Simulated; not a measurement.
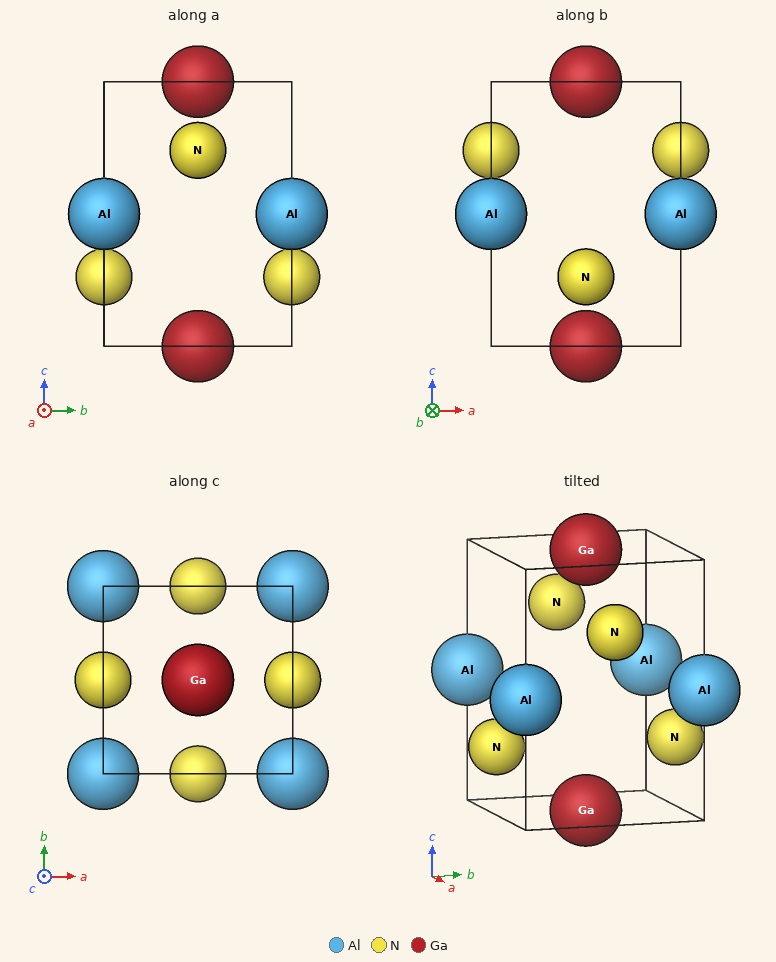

View along the a axis, along the b axis, along the c axis and slightly off an axis, drawn as a spheres-only model. The edges of the unit cell are marked.

Lattice parameters: a = 3.170 Å, b = 3.138 Å, c = 4.423 Å, α = 90.00°, β = 90.00°, γ = 90.00°. Put a along x and b in the xy plane.

**Record the structure as a POSCAR file, with free fractional coordinates to two decimals.**

```
Al N Ga
1.0
     3.170    0.000    0.000
     0.000    3.138    0.000
     0.000    0.000    4.423
Al N Ga
1 2 1
Direct
  0.00 0.00 0.50
  0.50 0.00 0.26
  0.00 0.50 0.74
  0.50 0.50 0.00
```

Provenance: a structure type filled with these elements by a generator (whether the compound takes this form wasn't checked). The cell was then strained or its atoms displaced on purpose. A calculation with the program used it as input.

Timing: the PBE single point behind this (4 atoms in its input) took 1.9 s on 4 threads (processor not recorded). Launch command: `dft run input.yaml --threads 4 --pin off --max-ram 3686MiB --backend cpu --events-out ev --progress --plain --runs-dir out`. The program was a development build.
